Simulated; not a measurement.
## MgO: a failed or faulty run and its cure

System: MgO (Pm-3m, 2 atoms in the cell).
Method of run A: DFT, PBE, plane waves, PAW, no spin polarisation.

The structure was built on a prototype by a generator. Some settings of this run were made unusual or wrong on purpose. The geometry comes from this level: r2SCAN. Text and figures count atoms from 1; the logs count them from 0 in places.

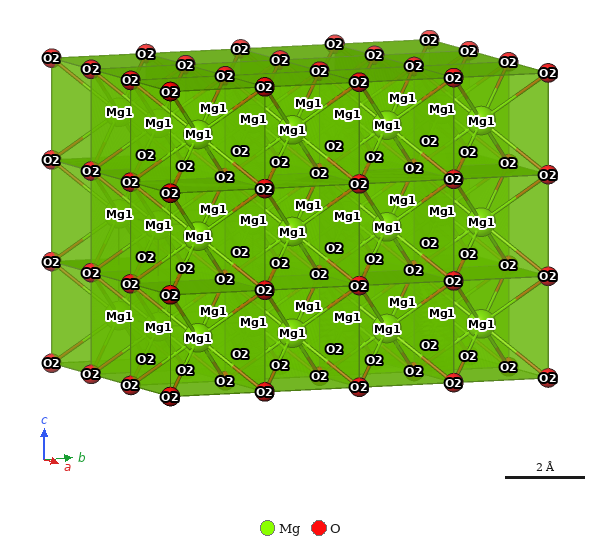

**Figure 1.** The structure as given in the input (polyhedral view of the cell of the calculation, repeated 2 × 3 × 2, seen slightly off an axis; polyhedra are completed across the faces of the cell; atoms are numbered from 1 in the order of the input).

### Input, run A
```yaml
crystal:
  lattice:
    - [2.6233491285, 0.0, 0.0]
    - [0.0, 2.6233491285, 0.0]
    - [0.0, 0.0, 2.6233491285]
  atoms:
    - { symbol: Mg, position: [0.0, 0.0, 0.0] }
    - { symbol: O, position: [0.5, 0.5, 0.5] }
kpoints:
  mp_grid: { grid: [2, 4, 6] }
hamiltonian:
  xc: pbe
scf:
  occupations: { method: fixed }
  n_extra_bands: 4
output:
  forces: true
  stress: true
  eigenvalues: true
```

Command:
```bash
dft run input.yaml --threads 4 --pin off --max-ram 3686MiB --backend cpu --events-out ev --progress --plain --runs-dir out
```

Hardware: 4 threads of Arm Neoverse N1, 98 GiB of memory available, shared host.

### Output, shortened to warnings, some set-up lines, iterations and results (run A)
```
Warning: crystal.symmetry: narrowed to the stabiliser of the k-point mesh — unitary ops 48 → 8; excluded 40 operations that carry a point of the 2×4×6 mesh (shift [0, 0, 0]) off the mesh (the run samples exactly the mesh kpoints.mp_grid names, as under crystal.symmetry.detect: false, and its converged state has the mesh's symmetry, not the crystal's; ε∞, the Born charges and the force constants …
Basis set: ecut = 420 eV, 365 PW (Γ), exchange–correlation on 36×36×36 points (8 copies of the dense FFT grid, shifted against one another)
Symmetry: 8 space group operations
k-points: 24 of 48
Initial density: superposition of atomic densities (neutral atoms: chi_scale 0, normalization atom), corrected by the library's trained network
[...]
SCF iter   1: F=—  HF=-2492.185010 eV  |F-HF|=—  |Δ(HF+E_count)|=         —  Δρ=1.70e-2  dr2=3.74e-2  ethr=1.77e-3  ⟨swp⟩=4.2  Hψ=1502  notcnv=0  defer=30
SCF iter   2: F=—  HF=-2492.177841 eV  |F-HF|=—  |Δ(HF+E_count)|=   7.17e-3  Δρ=1.00e-2  dr2=9.57e-3  ethr=2.33e-4  ⟨swp⟩=2.0  Hψ=575  notcnv=0  defer=41
SCF iter   3: F=—  HF=-2492.175632 eV  |F-HF|=—  |Δ(HF+E_count)|=   2.21e-3  Δρ=3.78e-3  dr2=8.57e-4  ethr=5.98e-5  ⟨swp⟩=2.0  Hψ=391  notcnv=0  defer=43
SCF iter   4: F=—  HF=-2492.175686 eV  |F-HF|=—  |Δ(HF+E_count)|=   5.36e-5  Δρ=2.44e-4  dr2=8.33e-6  ethr=5.35e-6  ⟨swp⟩=2.0  Hψ=338  notcnv=0  defer=46
SCF iter   5: F=—  HF=-2492.175546 eV  |F-HF|=—  |Δ(HF+E_count)|=   1.40e-4  Δρ=3.17e-5  dr2=4.79e-8  ethr=6.25e-10  ⟨swp⟩=5.7  Hψ=1559  notcnv=0
SCF iter   6: F=-2492.175546 eV  HF=-2492.175546 eV  |F-HF|=1.01e-9  |Δ(HF+E_count)|=   1.01e-7  Δρ=5.06e-6  dr2=2.82e-9  ethr=2.99e-10  ⟨swp⟩=2.8  Hψ=1162  notcnv=0
SCF 1 converged in 6 iterations: F = -2492.175546 eV  dr2 = 2.82e-9
SCF converged after 6 iterations
Free energy (F): -2492.175546 eV
Harris-Foulkes:  -2492.175546 eV  (|F-HF|=1.01e-9)
Internal energy: -2492.175546 eV  (E = F + TS)
E sigma→0 (E₀):  -2492.175546 eV
Fermi energy:    10.501719 eV
--- Per-component energies (eV) ---
  E_band       = -284.999388
  E_kinetic    = 256.409926
  E_local      = -1539.523998  (includes V_loc(G=0)·N_el)
  E_nonlocal   = 143.084446
  E_hartree    = 526.735703
  E_xc         = -105.123189
  E_vxc        = -134.725057  (∫ρ·V_xc dr)
  E_paw        = -450.616830  (= ΣΔE_a)
  E_vpaw       = -63.719394  (= ΣTr[D̂ρ^β])
  E_aug_tail   = 0.002493  (compensation charges beyond the density's cutoff)
  E_ewald      = -1323.144096
  E_smearing   = -0.000000  (= −TS)
  E_closure    = 0.000000  (closes the sum)
  Σ components = -2492.175546   (vs F -2492.175546, Δ=0.00e0)
--- Forces (eV/Å), atoms counted from 1 ---
  atom   1  Mg     0.00000000     0.00000000     0.00000000
  atom   2  O     -0.00000000     0.00000000     0.00000000
  max |Σ_I F_I| component: 3.16e-30 eV/Å
--- Stress (GPa, compression-positive) ---
       16.079943       0.000000       0.000000
        0.000000       5.396107       0.000000
        0.000000       0.000000       5.076729
  P = ⅓ Tr σ = 8.8509 GPa (88.509 kbar)
```

**What should be changed in this input?**

Some settings of this run were drawn to be unusual or wrong. It converged; results that depend on the unusual settings are not reference values. The program warns: the k-point mesh lowers the symmetry that the run can use.

A run of the same system that converges differs from this input as follows (lines with − go, lines with + come):
```diff
-  mp_grid: { grid: [2, 4, 6] }
+  mp_grid: { grid: [6, 6, 6] }
```

### Output, shortened to warnings, some set-up lines, iterations and results (run B)
```
Basis set: ecut = 420 eV, 365 PW (Γ), exchange–correlation on 36×36×36 points (8 copies of the dense FFT grid, shifted against one another)
Symmetry: 48 space group operations
k-points: 20 of 216
Initial density: superposition of atomic densities (neutral atoms: chi_scale 0, normalization atom), corrected by the library's trained network
[...]
SCF iter   1: F=—  HF=-2492.618877 eV  |F-HF|=—  |Δ(HF+E_count)|=         —  Δρ=1.70e-3  dr2=3.34e-4  ethr=1.77e-3  ⟨swp⟩=4.4  Hψ=1263  notcnv=0  defer=26
SCF iter   2: F=—  HF=-2492.618848 eV  |F-HF|=—  |Δ(HF+E_count)|=   2.88e-5  Δρ=8.26e-4  dr2=6.31e-5  ethr=2.09e-6  ⟨swp⟩=2.2  Hψ=533  notcnv=0  defer=33
SCF iter   3: F=—  HF=-2492.618825 eV  |F-HF|=—  |Δ(HF+E_count)|=   2.27e-5  Δρ=1.31e-4  dr2=1.15e-6  ethr=3.94e-7  ⟨swp⟩=3.0  Hψ=424  notcnv=0  defer=33
SCF iter   4: F=-2492.618827 eV  HF=-2492.618827 eV  |F-HF|=6.05e-8  |Δ(HF+E_count)|=   1.83e-6  Δρ=2.69e-5  dr2=6.31e-8  ethr=7.20e-9  ⟨swp⟩=2.0  Hψ=400  notcnv=0  defer=33
SCF iter   5: F=-2492.618827 eV  HF=-2492.618827 eV  |F-HF|=1.94e-8  |Δ(HF+E_count)|=   1.34e-8  Δρ=1.31e-5  dr2=2.44e-8  ethr=3.94e-10  ⟨swp⟩=2.0  Hψ=399  notcnv=0  defer=33
SCF iter   6: F=-2492.618827 eV  HF=-2492.618827 eV  |F-HF|=1.98e-9  |Δ(HF+E_count)|=   4.96e-9  Δρ=5.05e-6  dr2=3.05e-9  ethr=1.52e-10  ⟨swp⟩=4.4  Hψ=1118  notcnv=0
SCF 1 converged in 6 iterations: F = -2492.618827 eV  dr2 = 3.05e-9
SCF converged after 6 iterations
Free energy (F): -2492.618827 eV
Harris-Foulkes:  -2492.618827 eV  (|F-HF|=1.98e-9)
Internal energy: -2492.618827 eV  (E = F + TS)
E sigma→0 (E₀):  -2492.618827 eV
Fermi energy:    10.244360 eV
--- Per-component energies (eV) ---
  E_band       = -286.072519
  E_kinetic    = 255.417091
  E_local      = -1538.370591  (includes V_loc(G=0)·N_el)
  E_nonlocal   = 142.891170
  E_hartree    = 526.011340
  E_xc         = -105.194391
  E_vxc        = -134.825749  (∫ρ·V_xc dr)
  E_paw        = -450.231800  (= ΣΔE_a)
  E_vpaw       = -63.208552  (= ΣTr[D̂ρ^β])
  E_aug_tail   = 0.002450  (compensation charges beyond the density's cutoff)
  E_ewald      = -1323.144096
  E_smearing   = -0.000000  (= −TS)
  E_closure    = 0.000000  (closes the sum)
  Σ components = -2492.618827   (vs F -2492.618827, Δ=0.00e0)
--- Forces (eV/Å), atoms counted from 1 ---
  atom   1  Mg    -0.00000000     0.00000000     0.00000000
  atom   2  O      0.00000000    -0.00000000     0.00000000
  max |Σ_I F_I| component: 1.68e-29 eV/Å
--- Stress (GPa, compression-positive) ---
        6.207644       0.000000       0.000000
        0.000000       6.207644       0.000000
        0.000000       0.000000       6.207644
  P = ⅓ Tr σ = 6.2076 GPa (62.076 kbar)
```

### The two runs side by side

| quantity | run A | run B |
| --- | --- | --- |
| outcome | converged | converged |
| free energy per atom (eV) | −1246.0878 | −1246.3094 |
| gap on the mesh (eV) | 2.47 | 2.64 |
| pressure (GPa) | 8.85 | 6.21 |
| largest force (eV/Å) | 0.000 | 0.000 |
| SCF iterations | 6 | 6 |
| irreducible k-points | 24 | 20 |
| plane waves at Γ | 365 | 365 |
| wall time (shared host) | 0.56 s | 0.53 s |

The free energy of run B is 221.6 meV per atom lower, which measures how much it depends on this numerical setting. The gap on the mesh goes from 2.47 to 2.64 eV. The pressure goes from 8.85 to 6.21 GPa. The number of SCF iterations is the same. The irreducible k-points go from 24 to 20.

Notes on run B: The cell is under a pressure of 6.2 GPa at this level, so it is not at its equilibrium volume.
